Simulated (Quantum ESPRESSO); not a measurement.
TaO2: single-point calculation (part 2 of 2)

TaO2 (P-3m1, 3 atoms in the cell); Kohn-Sham DFT of a periodic cell, PBE, DFT+U, GBRV 1.5 PBE, spin-polarised (Quantum ESPRESSO 7.5); cutoff 612.26 eV, 3×3×2 k-mesh, Gaussian smearing of 0.05 eV, collinear spins. The structure was built on a prototype by a generator; it need not be a known phase.

Geometry of the input (Å; fractional positions):
```
2.9652  0.0000  0.0000
-1.4826  2.5679  0.0000
0.0000  0.0000  4.7835
Ta 0.0000  0.0000  0.0000
O  0.3333  0.6667  0.2520
O  0.6667  0.3333  0.7480
```

The program's output, continued:
```
     iteration #  8     ecut=    45.00 Ry     beta= 0.30
     Davidson diagonalization with overlap
     ethr =  1.82E-07,  avg # of iterations =  1.0

     negative rho (up, down):  4.939E-02 4.951E-02

     total energy              =    -206.61074175 Ry
     estimated scf accuracy    <       0.00001871 Ry

     total magnetization       =     0.33 Bohr mag/cell
     absolute magnetization    =     0.34 Bohr mag/cell

     iteration #  9     ecut=    45.00 Ry     beta= 0.30
     Davidson diagonalization with overlap
     ethr =  7.49E-08,  avg # of iterations =  1.5

     negative rho (up, down):  4.939E-02 4.950E-02

     Magnetic moment per site  (integrated on atomic sphere of radius R)
     atom   1 (R=0.291)  charge=  8.3753  magn=  0.1119
     atom   2 (R=0.291)  charge=  5.7293  magn=  0.0330
     atom   3 (R=0.291)  charge=  5.7293  magn=  0.0330

     End of self-consistent calculation

     =================== HUBBARD OCCUPATIONS ===================
     ------------------------ ATOM    1 ------------------------
     Tr[ns(  1)] (up, down, total) =   1.72494  1.47649  3.20142
     Atomic magnetic moment for atom   1 =   0.24845
     SPIN  1
     eigenvalues:
       0.319  0.319  0.337  0.375  0.375
     eigenvectors (columns):
      -0.000  0.000 -1.000  0.000 -0.000
       0.736 -0.284 -0.000 -0.143 -0.598
       0.284  0.736 -0.000 -0.598  0.143
       0.221  0.573  0.000  0.767 -0.184
       0.573 -0.221 -0.000  0.184  0.767
     occupation matrix ns (before diag.):
       0.337  0.000 -0.000  0.000  0.000
       0.000  0.340  0.000 -0.000 -0.027
      -0.000  0.000  0.340 -0.027  0.000
       0.000 -0.000 -0.027  0.354 -0.000
       0.000 -0.027  0.000 -0.000  0.354
     SPIN  2
     eigenvalues:
       0.260  0.286  0.286  0.322  0.322
     eigenvectors (columns):
       1.000  0.000 -0.000 -0.000  0.000
      -0.000 -0.006 -0.888 -0.346  0.301
       0.000 -0.888  0.006 -0.301 -0.346
      -0.000  0.459 -0.003 -0.583 -0.670
      -0.000  0.003  0.459 -0.670  0.583
     occupation matrix ns (before diag.):
       0.260  0.000 -0.000  0.000  0.000
       0.000  0.294  0.000 -0.000  0.014
      -0.000  0.000  0.294  0.014  0.000
       0.000 -0.000  0.014  0.314 -0.000
       0.000  0.014  0.000 -0.000  0.314

     Number of occupied Hubbard levels =    3.2014

 ------ SPIN UP ------------

          k = 0.0000 0.0000 0.0000 (  1237 PWs)   bands (ev):

   -57.3015 -23.8814 -23.4520 -23.4520  -8.2680  -6.3415   4.2914   6.1280
     6.1280   9.0995   9.0995   9.2219  12.9709  12.9709  13.6576  15.4729
    17.5985  17.5985  19.6180  25.2418  28.8905  29.7932

          k = 0.0000 0.0000-0.3099 (  1232 PWs)   bands (ev):

   -57.3010 -23.8845 -23.4522 -23.4522  -8.0186  -6.6706   5.2725   6.1784
     6.1784   7.5142   8.9856   8.9856  12.9339  12.9339  14.0448  16.7929
    17.7886  17.7886  19.3034  23.3555  30.6925  31.1815

          k = 0.0000 0.3849 0.0000 (  1264 PWs)   bands (ev):

   -57.2492 -24.2289 -23.7036 -23.6151  -7.3153  -6.6681   5.0672   6.0866
     6.6778   6.8768   8.3176   8.4699  11.9099  14.9092  15.0642  17.6365
    18.5275  19.5700  24.6737  25.0511  25.7200  28.7948

          k = 0.0000 0.3849-0.3099 (  1244 PWs)   bands (ev):

   -57.2492 -24.2282 -23.7053 -23.6147  -7.3438  -6.6212   4.7606   5.9211
     6.5627   7.4185   8.4636   8.6957  11.8148  14.9694  15.0898  17.4114
    18.4571  19.5558  22.5627  25.1644  26.9655  28.0751

          k = 0.3333 0.5774 0.0000 (  1266 PWs)   bands (ev):

   -57.2233 -24.1525 -24.1525 -23.6159  -6.8129  -6.8129   5.7758   5.7758
     5.9694   7.3842   7.3842   8.3766  14.1382  14.1382  14.1495  18.4813
    18.4813  23.9754  25.0259  25.0259  25.7042  27.5011

          k = 0.3333 0.5774-0.3099 (  1272 PWs)   bands (ev):

   -57.2235 -24.1522 -24.1522 -23.6173  -6.8212  -6.8212   5.7599   5.7599
     6.4066   7.4912   7.4912   7.8586  13.9633  13.9633  14.3350  18.8760
    18.8760  22.8836  24.2081  25.3422  25.3423  25.8634

 ------ SPIN DOWN ----------

          k = 0.0000 0.0000 0.0000 (  1237 PWs)   bands (ev):

   -57.2021 -23.7220 -23.3284 -23.3284  -8.2106  -6.2927   4.4509   6.1941
     6.1941   9.1359   9.1359   9.3255  13.2828  13.2828  13.8939  15.6895
    17.6972  17.6972  19.8351  25.3631  29.1611  29.9330

          k = 0.0000 0.0000-0.3099 (  1232 PWs)   bands (ev):

   -57.2014 -23.7251 -23.3285 -23.3285  -7.9611  -6.6205   5.4495   6.2450
     6.2450   7.5960   9.0216   9.0216  13.2455  13.2455  14.3257  16.9922
    17.8875  17.8875  19.4908  23.5407  30.8506  31.2572

          k = 0.0000 0.3849 0.0000 (  1264 PWs)   bands (ev):

   -57.1505 -24.1036 -23.5433 -23.4908  -7.2653  -6.6178   5.2142   6.1810
     6.7419   6.9864   8.3737   8.5551  12.1929  15.1787  15.3547  17.7653
    18.6330  19.7308  24.7928  25.2052  25.8665  28.8986

          k = 0.0000 0.3849-0.3099 (  1244 PWs)   bands (ev):

   -57.1504 -24.1029 -23.5449 -23.4905  -7.2942  -6.5703   4.9002   6.0011
     6.6275   7.5534   8.5190   8.7750  12.0969  15.2371  15.3801  17.5295
    18.5623  19.7566  22.6889  25.3021  27.0777  28.1957

          k = 0.3333 0.5774 0.0000 (  1266 PWs)   bands (ev):

   -57.1246 -24.0268 -24.0268 -23.4552  -6.7644  -6.7644   5.8828   5.8828
     6.0595   7.5093   7.5093   8.4235  14.3836  14.3836  14.4455  18.6023
    18.6023  24.1440  25.1817  25.1817  25.8001  27.5902

          k = 0.3333 0.5774-0.3099 (  1272 PWs)   bands (ev):

   -57.1249 -24.0265 -24.0265 -23.4566  -6.7725  -6.7725   5.8802   5.8802
     6.4942   7.5956   7.5956   7.9073  14.2191  14.2191  14.6419  18.9972
    18.9972  23.0043  24.3919  25.5407  25.5407  25.8980

     the Fermi energy is    12.1449 ev

!    total energy              =    -206.61074550 Ry
     estimated scf accuracy    <       0.00000008 Ry
     smearing contrib. (-TS)   =      -0.00027495 Ry
     internal energy E=F+TS    =    -206.61047054 Ry

     The total energy is F=E-TS. E is the sum of the following terms:
     one-electron contribution =     -60.52135421 Ry
     hartree contribution      =      42.83737237 Ry
     xc contribution           =     -56.84496246 Ry
     ewald contribution        =    -132.16106388 Ry
     Hubbard energy            =       0.07953764 Ry

     total magnetization       =     0.33 Bohr mag/cell
     absolute magnetization    =     0.34 Bohr mag/cell

     convergence has been achieved in   9 iterations

     negative rho (up, down):  4.939E-02 4.950E-02

     Forces acting on atoms (cartesian axes, Ry/au):

     atom    1 type  1   force =     0.00000000    0.00000000    0.00000000
     atom    2 type  2   force =    -0.00000000    0.00000000   -0.04407001
     atom    3 type  2   force =     0.00000000    0.00000000    0.04407001

     Total force =     0.062324     Total SCF correction =     0.000209

     Computing stress (Cartesian axis) and pressure

     negative rho (up, down):  4.939E-02 4.950E-02
          total   stress  (Ry/bohr**3)                   (kbar)     P=       21.02
   0.00044224  -0.00000000   0.00000000           65.06       -0.00        0.00
  -0.00000000   0.00044224   0.00000000           -0.00       65.06        0.00
   0.00000000   0.00000000  -0.00045574            0.00        0.00      -67.04

=------------------------------------------------------------------------------=
   JOB DONE.
=------------------------------------------------------------------------------=
```

File pp_density.out:
```
This program is part of the open-source Quantum ESPRESSO suite
     for quantum simulation of materials; please cite
         "P. Giannozzi et al., J. Phys.:Condens. Matter 21 395502 (2009);
         "P. Giannozzi et al., J. Phys.:Condens. Matter 29 465901 (2017);
         "P. Giannozzi et al., J. Chem. Phys. 152 154105 (2020);
          URL
     in publications or presentations arising from this work. More details at

     ./tmp/pwscf.save/

     IMPORTANT: XC functional enforced from input :
     Exchange-correlation= PBE
                           (   1   4   3   4   0   0   0)
     Any further DFT definition will be discarded
     Please, verify this is what you really want

     G-vector sticks info
     --------------------
     sticks:   dense  smooth     PW     G-vecs:    dense   smooth      PW
     Sum         769     379    121                28267     9969    1785

     Using Slab Decomposition

     negative rho (up, down):  4.939E-02 4.950E-02

     Calling punch_plot, plot_num =   0
     Writing data to file  density.dat
     Reading data from file  density.dat

     Writing data to be plotted to file density.cube
     Plot Type: 3D                     Output format: Gaussian cube

=------------------------------------------------------------------------------=
   JOB DONE.
=------------------------------------------------------------------------------=
```

File pp_potential.out:
```
This program is part of the open-source Quantum ESPRESSO suite
     for quantum simulation of materials; please cite
         "P. Giannozzi et al., J. Phys.:Condens. Matter 21 395502 (2009);
         "P. Giannozzi et al., J. Phys.:Condens. Matter 29 465901 (2017);
         "P. Giannozzi et al., J. Chem. Phys. 152 154105 (2020);
          URL
     in publications or presentations arising from this work. More details at

     ./tmp/pwscf.save/

     IMPORTANT: XC functional enforced from input :
     Exchange-correlation= PBE
                           (   1   4   3   4   0   0   0)
     Any further DFT definition will be discarded
     Please, verify this is what you really want

     G-vector sticks info
     --------------------
     sticks:   dense  smooth     PW     G-vecs:    dense   smooth      PW
     Sum         769     379    121                28267     9969    1785

     Using Slab Decomposition

     negative rho (up, down):  4.939E-02 4.950E-02

     Calling punch_plot, plot_num =  11
     Writing data to file  potential.dat
     Reading data from file  potential.dat

     Writing data to be plotted to file potential.cube
     Plot Type: 3D                     Output format: Gaussian cube

=------------------------------------------------------------------------------=
   JOB DONE.
=------------------------------------------------------------------------------=
```

File pp_spin.out:
```
This program is part of the open-source Quantum ESPRESSO suite
     for quantum simulation of materials; please cite
         "P. Giannozzi et al., J. Phys.:Condens. Matter 21 395502 (2009);
         "P. Giannozzi et al., J. Phys.:Condens. Matter 29 465901 (2017);
         "P. Giannozzi et al., J. Chem. Phys. 152 154105 (2020);
          URL
     in publications or presentations arising from this work. More details at

     ./tmp/pwscf.save/

     IMPORTANT: XC functional enforced from input :
     Exchange-correlation= PBE
                           (   1   4   3   4   0   0   0)
     Any further DFT definition will be discarded
     Please, verify this is what you really want

     G-vector sticks info
     --------------------
     sticks:   dense  smooth     PW     G-vecs:    dense   smooth      PW
     Sum         769     379    121                28267     9969    1785

     Using Slab Decomposition

     negative rho (up, down):  4.939E-02 4.950E-02

     Calling punch_plot, plot_num =   6
     Writing data to file  spin.dat
     Reading data from file  spin.dat

     Writing data to be plotted to file spin.cube
     Plot Type: 3D                     Output format: Gaussian cube

=------------------------------------------------------------------------------=
   JOB DONE.
=------------------------------------------------------------------------------=
```

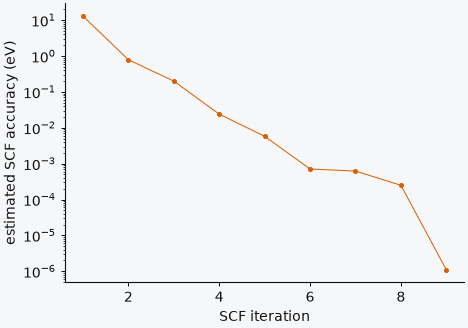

*Convergence of the self-consistent field: estimated SCF accuracy against the iteration.*

The field takes 9 iterations in all.

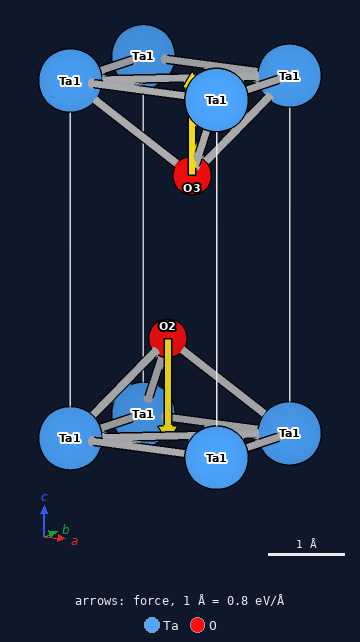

*Forces on the atoms as yellow arrows (ball-and-stick view of the cell of the calculation, seen slightly off an axis; atoms are numbered from 1 in the order of the input).*

The largest act on O2, O3 (1.13 eV/Å). 

Timing: the PBE+U single point behind this (3 atoms in its input) took 24 s of wall time on one thread of Intel Xeon at 2.7 GHz. The host was shared with other jobs.
